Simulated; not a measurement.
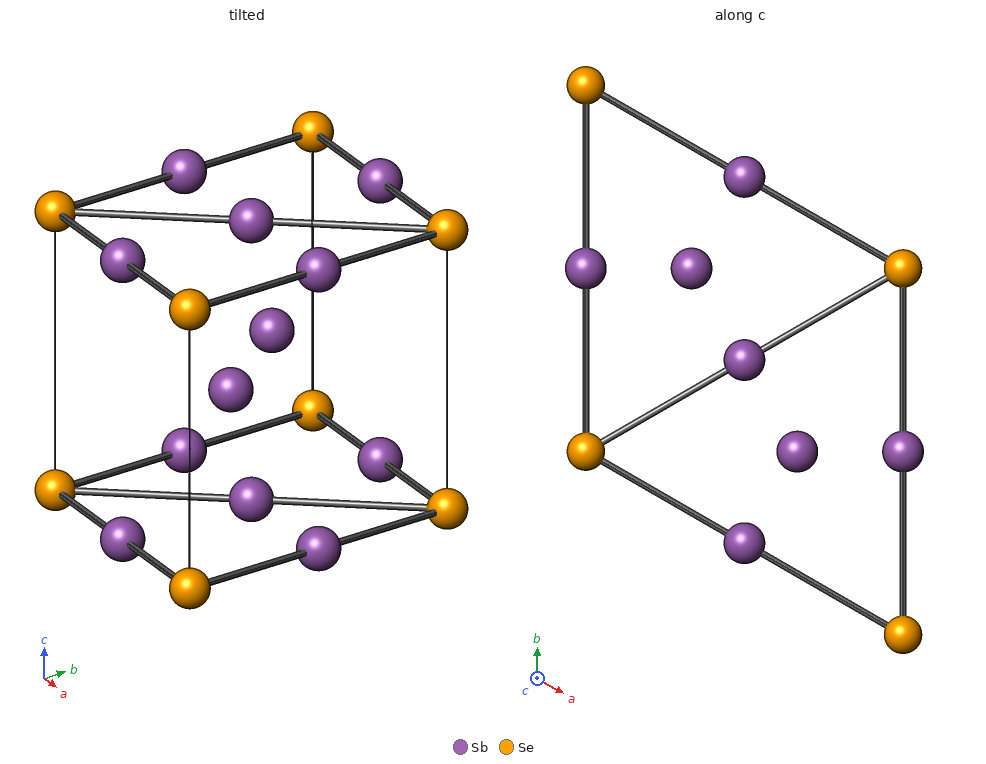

The image is a ball-and-stick drawing of a crystal, viewed slightly off an axis and along the c axis. The lines enclose the conventional unit cell; boundary atoms appear with their images. Cell: a = 6.70 Å, b = 6.70 Å, c = 4.86 Å, α = 90.00°, β = 90.00°, γ = 120.00°.

Origin of the cell: a random cell made by a generator, so it need not be a real form of the compound. Earlier steps of the study may have refined or changed the cell and positions. The program was used for an electronic-structure calculation on it.

Q: Summary of the structure:

A: It has the composition Sb$_{5}$Se. The structure has P6/mmm (No. 191) symmetry and a primitive hexagonal lattice. The cell has 6 atoms, namely 5 Sb, 1 Se.

Setup: DFT PBE, scalar-relativistic, plane waves, PAW; plane waves up to 420 eV, 6×6×8 k-mesh, Gaussian smearing of 0.1 eV, no spin polarisation.

Q: Is it conducting or gapped at this level?

A: No gap: in this calculation bands cross the Fermi level.

Q: How charged are the atoms, by the Bader scheme?

A: Sb +0.06 to +0.16 e; Se -0.60 e.

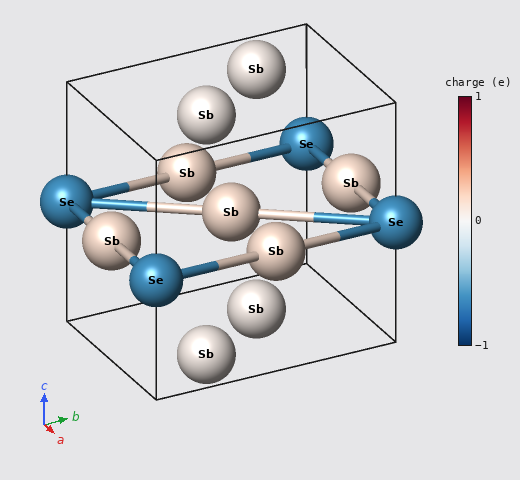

The atoms coloured by those charges. The run's cell of 6 atoms is drawn, so axes and origin can differ from the first picture.

Q: Is the structure in equilibrium?

A: Yes. All forces vanish to within 0.01 eV/Å. The pressure is 0.0 GPa, close to zero.

Cost: the PBE single point behind this (6 atoms in its input) needed 93 s (wall time) on one thread of Intel Xeon Platinum 8488C (Sapphire Rapids), with a peak memory of 1.1 GiB. Launch command: `dft run input.yaml --threads 1 --pin off --max-ram 2560MiB --backend cpu --events-out ev --progress --plain --runs-dir out`. The host was shared, and the program was a development build.
